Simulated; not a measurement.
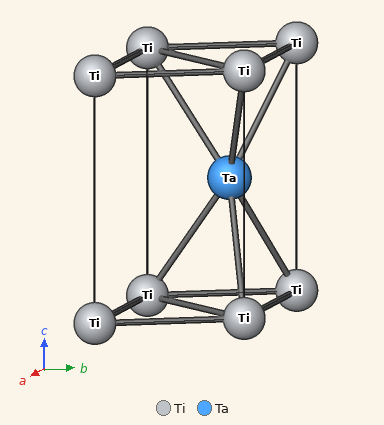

Shown here is a ball-and-stick view of the crystal, taken slightly off an axis. The wireframe shows the conventional unit cell. Cell: a = 2.92 Å, b = 2.92 Å, c = 4.88 Å, α = 90.00°, β = 90.00°, γ = 120.00°.

The cell started as a structure type filled with these elements by a generator (whether the compound takes this form wasn't checked). Earlier steps of the study, as a rule a relaxation of our own, may have changed the cell and positions, so they can lie some per cent off the listed ones. It went into a calculation with the program.

Give a description of the structure.

The structure is one of TaTi. The symmetry is that of P-6m2 (No. 187), on a primitive hexagonal lattice. The cell has 2 atoms, namely 1 Ta, 1 Ti. Ti bonds to six Ti and six Ta in an anticuboctahedral arrangement (about 2.9 Å to Ti, 3.0 Å to Ta). The coordination shell of Ta holds six Ti and six Ta in an anticuboctahedral arrangement (about 3.0 Å to Ti, 2.9 Å to Ta). The bonds build a three-dimensional framework.

Results below were computed with DFT PBE, scalar-relativistic, plane waves, PAW; the settings were a basis cut at 420 eV, k-point mesh 24×24×12, Gaussian smearing of 0.1 eV, no spin polarisation.

Metal or not?

A metal: bands cross the Fermi level.

State the Bader charges by element.

Ta -0.62 e; Ti +0.62 e.

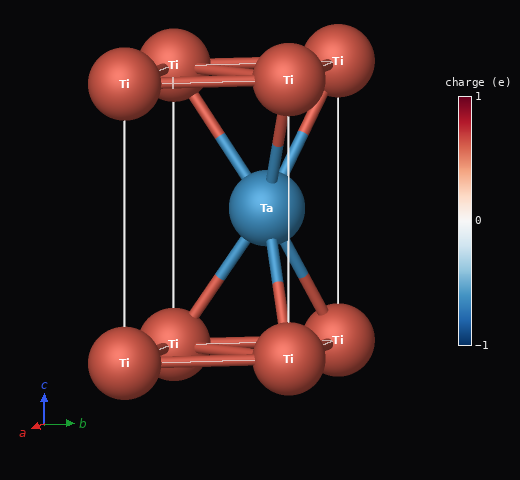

The atoms coloured by those charges. The run's cell of 2 atoms is drawn.

Is the structure in equilibrium?

Yes. All forces vanish to within 0.01 eV/Å. The pressure is 0.0 GPa, close to zero.

Run time: the PBE single point behind this (2 atoms in its input) took 38 s of wall time on one thread of Intel Xeon 6975P-C (Granite Rapids), with a peak memory of 0.64 GiB. The command was `dft run input.yaml --threads 1 --pin off --max-ram 2560MiB --backend cpu --events-out ev --progress --plain --runs-dir out`. The host was shared, and the program was a development build.
